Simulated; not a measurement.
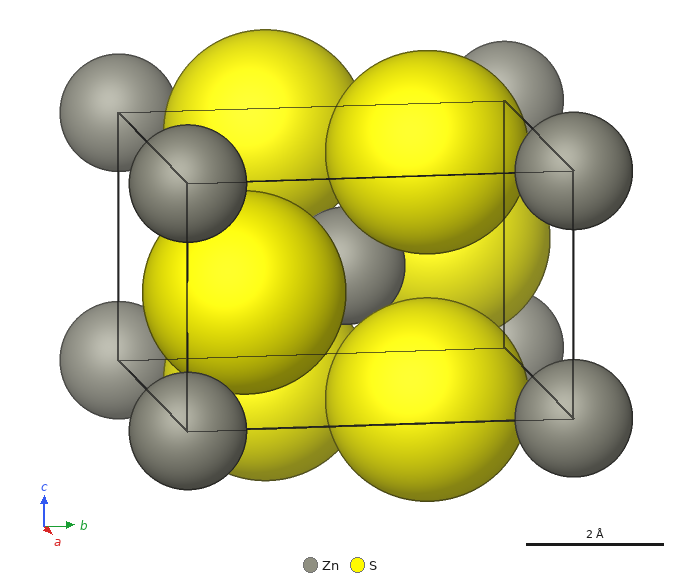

We look at a space-filling model of the crystal slightly off an axis. The parallelepiped is the conventional unit cell. Cell: a = 5.74 Å, b = 5.74 Å, c = 3.69 Å, α = 90.00°, β = 90.00°, γ = 90.00°.

It goes back to a structure type filled with these elements by a generator (whether the compound takes this form wasn't checked). Earlier steps of the study may have refined or changed the cell and positions. The program was used for an electronic-structure calculation on it.

Q: Characterise what is shown.

A: The material is ZnS2. Space group P4_2/mnm (No. 136), lattice primitive tetragonal. Type of structure: rutile. The cell holds 6 atoms (2 Zn, 4 S), Z = 2. Zn bonds to six S in a distorted octahedral arrangement at about 2.3 to 2.6 Å. S is coordinated by three Zn at about 2.3 to 2.6 Å.

Theory: DFT PBE, scalar-relativistic, plane waves, PAW. Numerical settings: E_cut = 420 eV, an 8×8×10 mesh of k-points, Gaussian smearing of 0.1 eV, no spin polarisation.

Q: What is the band gap, if any?

A: No gap: in this calculation bands cross the Fermi level.

Q: State the Bader charges by element.

A: Zn +0.89 e; S -0.45 e.

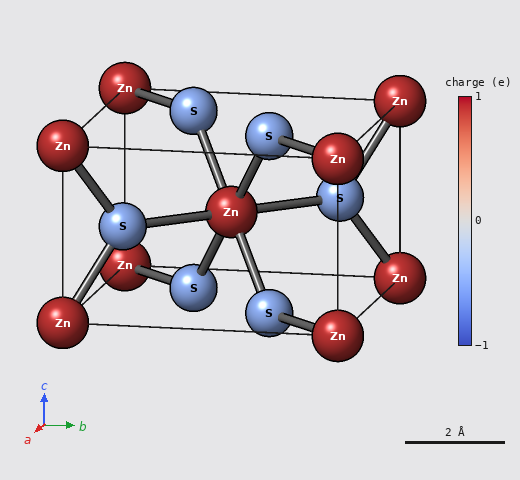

The atoms coloured by those charges. The run's cell of 6 atoms is drawn.

Q: Is the structure in equilibrium?

A: Yes. All forces vanish to within 0.01 eV/Å. The pressure is 0.0 GPa, close to zero.

The PBE single point behind this (6 atoms in its input) took 1.8 min of wall time on one thread of Arm Neoverse V1, with a peak memory of 0.67 GiB. Launch command: `dft run input.yaml --threads 1 --pin off --max-ram 2560MiB --backend cpu --events-out ev --progress --plain --runs-dir out`. The host was shared with other jobs. The program was a development build.
